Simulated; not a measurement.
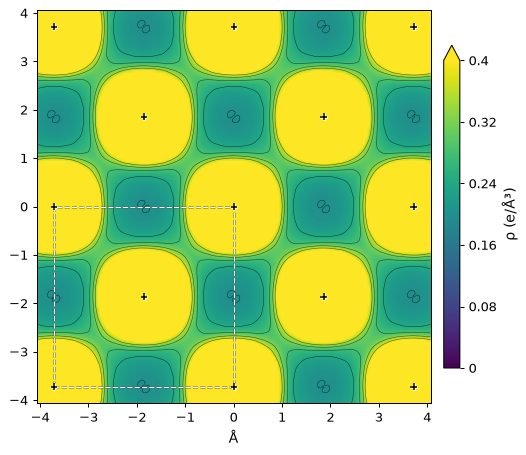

The valence pseudo-density on a plane through atoms (crosses mark nuclei in the plane).

These are results of an electronic-structure code, DFT, PBE, plane waves (420 eV) with PAW, scalar-relativistic, not measurements.

Candidates:
A. Pt, a = 4.53 Å, b = 4.53 Å, c = 2.70 Å, α = 90.00°, β = 90.00°, γ = 120.00°. Space group P6/mmm; set up as Pt, omega (AlB2-type); a generated structure, not necessarily the stable one; a base cell at its own volume.
B. Ru, a = 4.33 Å, b = 4.33 Å, c = 2.72 Å, α = 90.00°, β = 90.00°, γ = 120.00°. Space group P6/mmm; set up as Ru, omega (AlB2-type); a generated structure, not necessarily the stable one; changed on purpose from its base cell (volume × 1.04); computed pressure about −10 GPa in this cell; computed without spin polarisation.
C. Cr, a = 3.72 Å, b = 3.72 Å, c = 3.72 Å, α = 90.00°, β = 90.00°, γ = 90.00°. Space group Fm-3m; set up as Cr, fcc; a generated structure, not necessarily the stable one; changed on purpose from its base cell (volume × 1.08); computed pressure about −16 GPa in this cell; computed without spin polarisation.

**Which candidate gave the map?**

Candidate C: Cr on the (010) plane of the conventional cell, which holds Cr. Cr–Cr (2.63 Å): ρ at the midpoint is about 0.3 e/Å³.

Time and hardware: 3 timed runs behind this (PBE equation of state) took 2.9 to 11 s of wall time each, on one thread of Intel Xeon Platinum 8259CL (Skylake/Cascade Lake). Launch command: `dft run input.yaml --threads 1 --pin off --max-ram 3584MiB --backend cpu --events-out ev --progress --plain --runs-dir out`. The hosts were shared, so the times are rough. The program was a development build.
